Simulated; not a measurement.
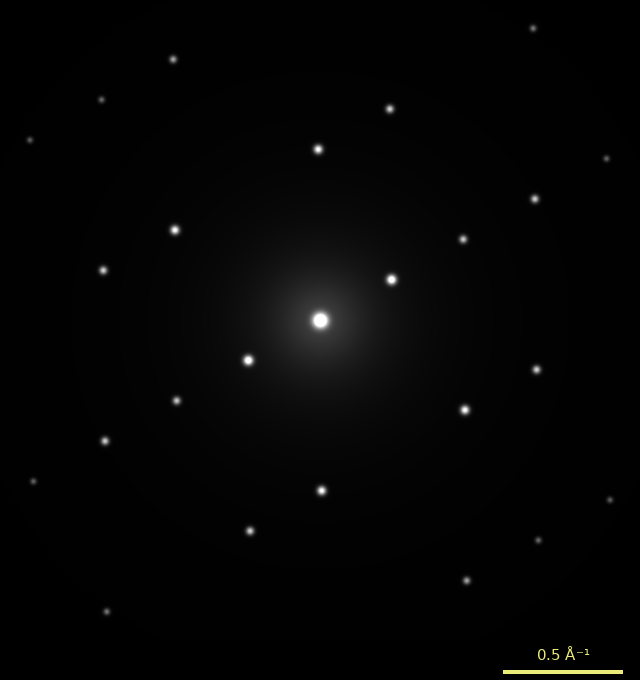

Computed electron diffraction pattern, 200 kV, single scattering only, B = 0.5 Å².

Candidate phases (model or computed cells):
A. Cr, space group P6_3/mmc (No. 194), a = 2.484 Å, c = 4.459 Å (hexagonal axes)
B. La, space group P6_3/mmc (No. 194), a = 3.77 Å, c = 12.13 Å (hexagonal axes)
C. Sc, space group Fm-3m (No. 225), a = 4.62 Å
D. Sc, space group P6_3/mmc (No. 194), a = 3.33 Å, c = 5.19 Å (hexagonal axes)

Identify the phase and the zone axis.

Candidate D (Sc), along [102] or an equivalent direction. The spots form a rectangular net whose two shortest vectors correspond to d = 2.88 Å and 1.58 Å, 90.0° apart. They index as 0 -1 0 and -2 1 1 (itself extinct); no zone of the other candidates with indices up to 3 has this net. Some points of the net are extinct or too weak to see.

Cost: 4 timed runs behind this took 9.6 s to 2.8 min of wall time each, on 2 to 4 threads (processor not recorded). The program was a development build.
